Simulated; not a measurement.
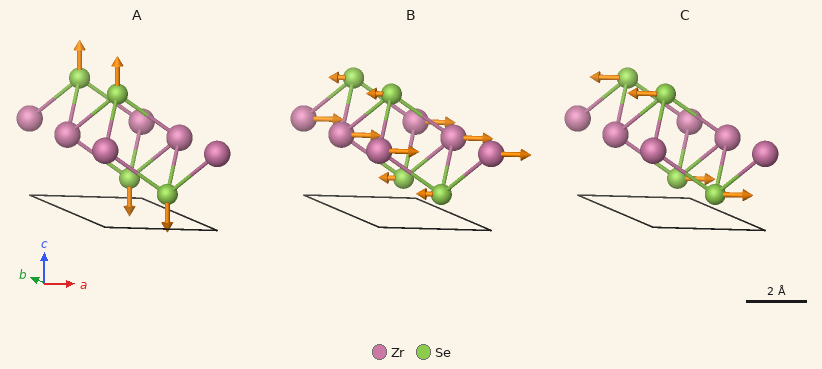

Modes of a free-standing layer of ZrSe$_{2}$ (a generated structure), space group P-3m1 (No. 164), at the zone centre (one member of each degenerate set). The orange arrows give the relative displacements of the atoms. Style: ball-and-stick. Shown: the 1 × 2 repeat of the cell, outlined in the plane, without the vacuum, slightly off an axis.

All numbers below come from DFT PBE, scalar-relativistic, plane waves, PAW.

Frequencies are those without the non-analytic (LO–TO) term.

Question: Give the symmetry species and the selection rules of each.

Answer: A is A₁g, Raman-active by symmetry (183 cm⁻¹). B is E_u, infrared-active by symmetry (97 cm⁻¹). C is E_g, Raman-active by symmetry (139 cm⁻¹). The crystal has a centre of inversion, so no mode is both.

Time and hardware: the PBE phonon run behind this needed 22 min (wall time) on one thread of Intel Xeon Platinum 8375C (Ice Lake), with a peak memory of 1.9 GiB. The host was shared, so the time is rough. The program was a development build.
